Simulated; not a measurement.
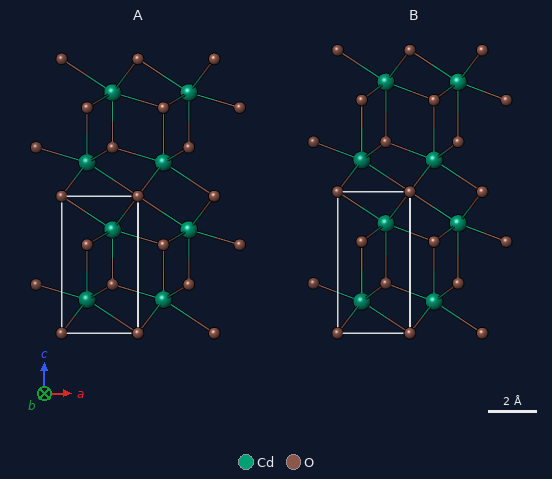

Two geometries of solid Cd2O3 (built on the A-type sesquioxide_164 type) (coarse preliminary run), drawn at one scale. One is the start of a relaxation, the other its converged end. A ball-and-stick model of the cell of the calculation, repeated 2 × 1 × 2 with one cell outlined, seen along the b axis.

These are results of an electronic-structure code, DFT r2SCAN, scalar-relativistic, plane waves, PAW, not measurements. Settings: plane-wave cutoff 500 eV; k-point mesh 6 × 6 × 4; occupations gaussian; smearing width 0.1 eV; no spin polarisation; cell and atoms relaxed; force threshold 0.04 eV/Å; at most 70 steps.

> Which one is relaxed?

Structure B is the relaxed one. Case: A-type sesquioxide type (P-3m1, No. 164). The largest moves relative to the cell, 0.12 Å, are those of Cd atoms. Largest moves by element: Cd 0.12 Å, O 0.02 Å. The volume changes by −7.4 %, with a = b 3.710 → 3.514 Å (−5.3 %), c 5.772 → 5.955 Å (+3.2 %). Near-neighbour distances that change, for instance: Cd–O 2.309 → 2.522 Å, Cd–O 2.567 → 2.428 Å, Cd–O 2.234 → 2.168 Å. Bond angles that change, for instance: Cd–O–Cd 106.5° → 110.6°, Cd–O–Cd 112.3° → 108.3°. The space group stays P-3m1 (No. 164). After 5 accepted moves (7 points after the start) the energy has fallen by 0.192 eV per cell of the calculation. The largest force component goes from 0.39 to 0.0019 eV/Å. The pressure goes from −6.62 to 0.07 GPa. The line search rejected the trial step at point 5 of the run, counted from 0. At 1 point the geometry stayed and the basis and grid were re-selected for the new cell (energy shift of 3.5 meV per cell of the calculation at most each time). The run took of the order of 2.4 core-minutes on a shared host.
